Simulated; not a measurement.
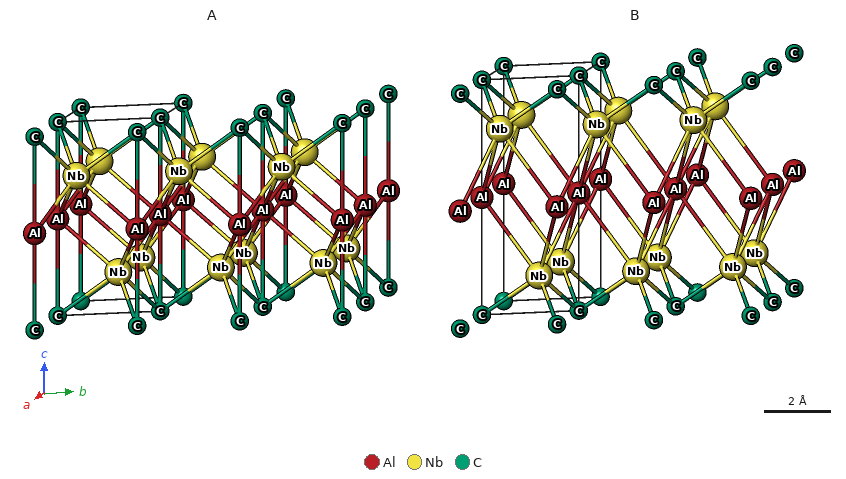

Two geometries of solid Nb2AlC (built on the LiVS2 type) (coarse preliminary run), drawn at one scale. One is the start of a relaxation, the other its converged end. Style: ball-and-stick. Shown: the cell of the calculation, repeated 2 × 3 × 1 with one cell outlined, slightly off an axis.

All numbers below come from an electronic-structure code, DFT PBE, scalar-relativistic, plane waves, PAW. Set-up: plane-wave cutoff 420 eV; k-point mesh 6 × 6 × 4; occupations gaussian; smearing width 0.1 eV; no spin polarisation; cell and atoms relaxed; force threshold 0.04 eV/Å; at most 70 steps.

> Which one is relaxed?

Structure B is the relaxed one. Case: LiVS2 type (P-3m1, No. 164). After 9 accepted moves (11 points after the start) the energy has fallen by 831 meV per atom. The largest force component goes from 5.6 to 0.018 eV/Å. The pressure goes from 11.87 to −0.13 GPa. At 2 points the geometry stayed and the basis and grid were re-selected for the new cell (energy shift of 10.1 meV per atom at most each time). The largest moves relative to the cell, 0.43 Å, are those of Nb atoms. Al and C stay in place. The drawn cell changes as follows: a = b 3.266 → 3.085 Å (−5.6 %), c 5.930 → 7.202 Å (+21.4 %); the volume changes by +8.3 %. Among the contacts that change: Al–C 2.965 → 3.601 Å, Al–Nb 2.455 → 2.942 Å, Nb–Nb 3.365 → 3.084 Å, Nb–Nb 3.266 → 3.085 Å. Bond angles that change, for instance: Nb–Al–Nb 96.6° → 116.8°, Nb–Al–Nb 83.4° → 63.2°, Al–Nb–Al 83.4° → 63.2°. The space group stays P-3m1 (No. 164). Cost: 23 s on 1 thread of Arm Neoverse V2, on a shared host, peak memory 0.34 GiB.
